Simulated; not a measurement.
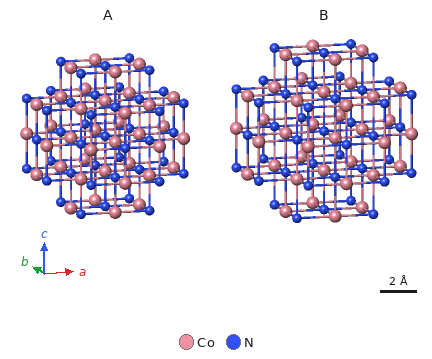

Two geometries of a crystal of CoN (a generated structure, set up in Fm-3m), drawn at one scale. One is the start of a relaxation, the other its converged end. The picture is a ball-and-stick view of the conventional cell (4 times the calculation's cell), seen slightly off an axis. Lengths and directions refer to the drawn axes.

Method: DFT, PBE, PAW with the program's default frozen-core files, scalar-relativistic. Settings: plane-wave cutoff 420 eV; k-point mesh 14 × 14 × 14; occupations fermi dirac; smearing width 0.08 eV; collinear spin; cell and atoms relaxed; force threshold 0.005 eV/Å; at most 80 steps.

Which geometry has the lower energy?

Answer. Structure A is the relaxed one. Case: cell and atoms relaxed from a first guess. The atoms keep their places relative to the cell (all moves are under 0.005 Å). The volume changes by −28.0 %, with a = b = c 4.465 → 4.001 Å (−10.4 %). Near-neighbour distances that change, for instance: Co–N 2.232 → 2.001 Å. The space group stays Fm-3m (No. 225). After 6 accepted moves (8 points after the start) the energy has fallen by 523 meV per atom. All forces vanish by symmetry, so only the cell relaxes. The pressure goes from −38.23 to 0.01 GPa. The SCF was repeated twice at an unchanged geometry on a basis and grid sized afresh for the cell, which shifted the energy by 4.0 meV per atom at most. The program noted that the starting moments weren't kept.

Time and hardware: the run behind this (2 atoms in its input) took 85 s on one thread (processor not recorded). The program was a development build.
